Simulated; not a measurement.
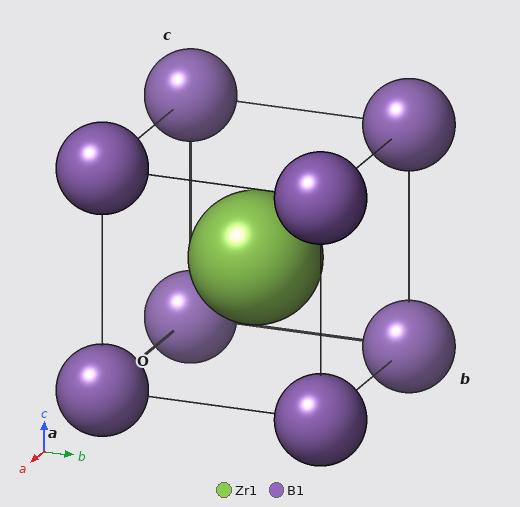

Crystal: ZrB, the end point of a relaxation with DFT, PAW plane waves, pbe; the starting structure was generated, so it need not be a known form of this composition. One unit cell; atoms that symmetry makes equivalent share a colour (atoms on faces, edges and corners are repeated). Geometry calculated from the standardised cell; symmetry tolerance 0.002 Å.

a = 3.022 Å, b = 3.022 Å, c = 3.022 Å, α = 90.00°, β = 90.00°, γ = 90.00°; space group No. 221, Pm-3m.

One atom of each site: Zr1 (1/2, 1/2, 1/2); B1 (0, 0, 0).

Question: Give the multiplicity, Wyckoff letter and site symmetry of each site.

Answer:
```
site  Wyckoff  symmetry
 Zr1       1b      m-3m
  B1       1a      m-3m
```

Question: How many free positional parameters does the structure have?

Answer: 0: Zr1 0, B1 0.

The run behind this (2 atoms in its input) needed 12 s of wall time on 2 threads of Arm Neoverse N1, with a peak memory of 0.36 GiB. The host was shared, so the time is rough. The program was a development build.
